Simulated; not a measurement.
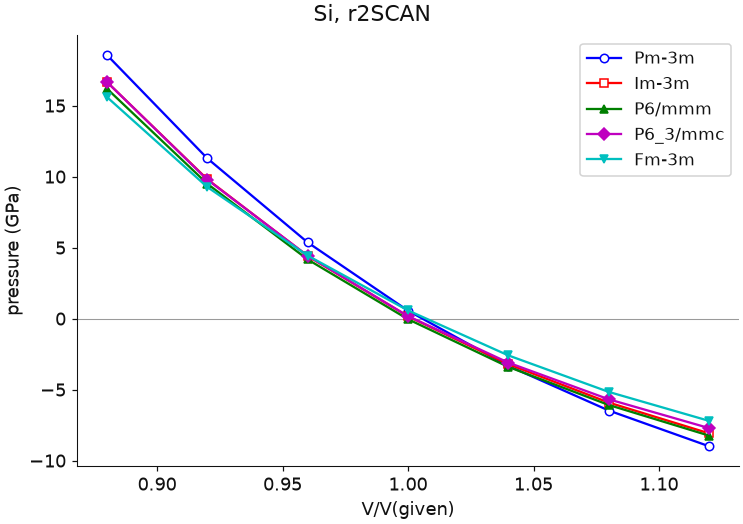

**Figure.** Pressure against V/V(given), with one curve for each structure, for Si.

Settings that differ: Pm-3m: k mesh 14×14×14; Im-3m: k mesh 16×16×16; P6/mmm: k mesh 9×9×14; P6_3/mmc: k mesh 15×15×8; Fm-3m: k mesh 16×16×16; V(given) differs: Pm-3m 16.05 Å³/atom, Im-3m 14.12 Å³/atom, P6/mmm 14.40 Å³/atom, P6_3/mmc 13.72 Å³/atom, Fm-3m 13.73 Å³/atom.

The fitted equilibrium volumes, smallest first, are P6_3/mmc 13.75, Fm-3m 13.81, Im-3m 14.14, P6/mmm 14.39, Pm-3m 16.13 Å³/atom. The fitted bulk moduli, smallest first, are Fm-3m 86, P6_3/mmc 93, Im-3m 94, P6/mmm 95, Pm-3m 106 GPa. For Pm-3m, the pressure falls from 18.56 GPa at V/V(given) 0.88 to −9.00 GPa at 1.12, and changes sign near 1.01. For Im-3m, the pressure falls from 16.66 GPa at V/V(given) 0.88 to −8.09 GPa at 1.12, and changes sign near 1.00. For P6/mmm, the pressure falls from 16.19 GPa at V/V(given) 0.88 to −8.25 GPa at 1.12, and changes sign near 1.00.

How it was computed, with an electronic-structure code: plane-wave DFT, scalar-relativistic PAW made under PBE with cores redone for the functional, no dispersion; the given relaxed cell is scaled uniformly, energy at zero smearing counts from the unscaled cell, pressure at the given Fermi-Dirac smearing is positive in compression. Level: r2SCAN, no spin polarisation.

```csv
setting,value
wave cutoff,500 eV
smearing width,0.1 eV
```

Time and hardware: 35 timed runs behind this (r2SCAN equation of state) needed 2.3 to 12 s of wall time each (median 4.3 s), on one thread of Intel Xeon Platinum 8259CL (Skylake/Cascade Lake). Launch command: `dft run input.yaml --threads 1 --pin off --max-ram 3584MiB --backend cpu --events-out ev --progress --plain --runs-dir out`. The hosts were shared, and the program was a development build.
